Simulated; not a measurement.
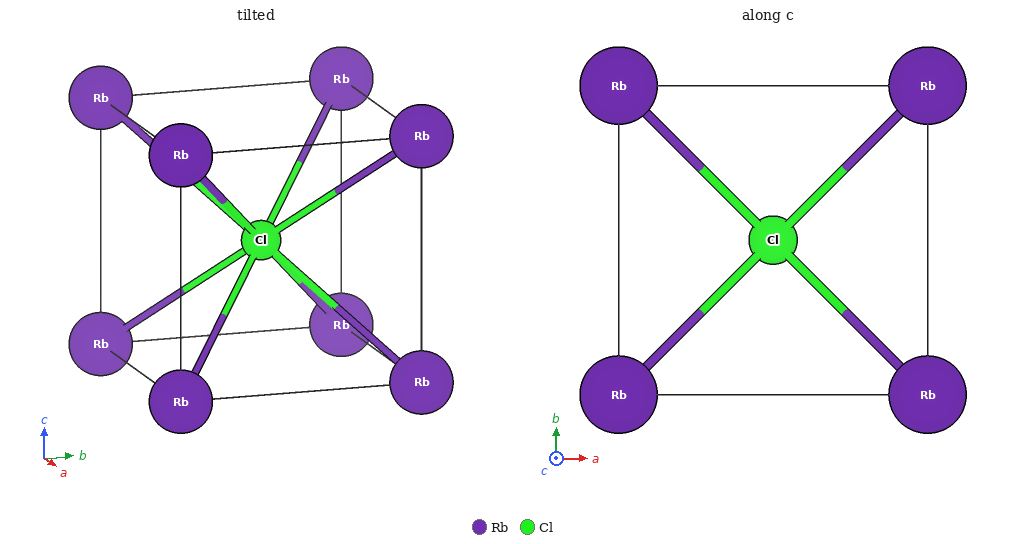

Ball-and-stick drawing of the structure, looking slightly off an axis and along the c axis. Atoms at the boundary of the conventional unit cell (the box) are drawn once for each face, edge or corner they touch.

RbCl, caesium chloride (CsCl, B2) type, space group Pm-3m (No. 221), a = 4.016 Å, b = 4.016 Å, c = 4.016 Å, α = 90.00°, β = 90.00°, γ = 90.00°. The cell started as a structure type filled with these elements by a generator (whether the compound takes this form wasn't checked). The cell was then strained or its atoms displaced on purpose. A calculation with the program used it as input.

This one geometry was computed with an electronic-structure code (DFT, plane waves, PAW) at three levels of theory: r2SCAN, HSE06 and PBE. It was relaxed with r2SCAN and then strained.

How does the band gap change with the level of theory?

PBE: a gap of 4.71 eV, indirect; r2SCAN: a gap of 5.47 eV, indirect; HSE06: a gap of 6.03 eV, indirect.

Collect the results in a table.

| level | cutoff (eV) | k-mesh of the run's cell | gap (eV) | pressure (GPa) |
| --- | --- | --- | --- | --- |
| r2SCAN | 500 | 6×6×6 | 5.47 | -1.1 |
| HSE06 | 420 | 4×4×4 | 6.03 | -0.6 |
| PBE | 420 | 6×6×6 | 4.71 | -0.2 |

Gaps are taken on the k-mesh or band path of each run.

Wall times with 2 atoms in the input: PBE single point, 0.63 s; r2SCAN single point, 1.4 s; HSE06 single point, 12 s. They ran on 4 threads (processor not recorded). Launch command: `dft run input.yaml --threads 4 --pin off --max-ram 3686MiB --backend cpu --events-out ev --progress --plain --runs-dir out`. Each time covers all that its run computed. The program was a development build.
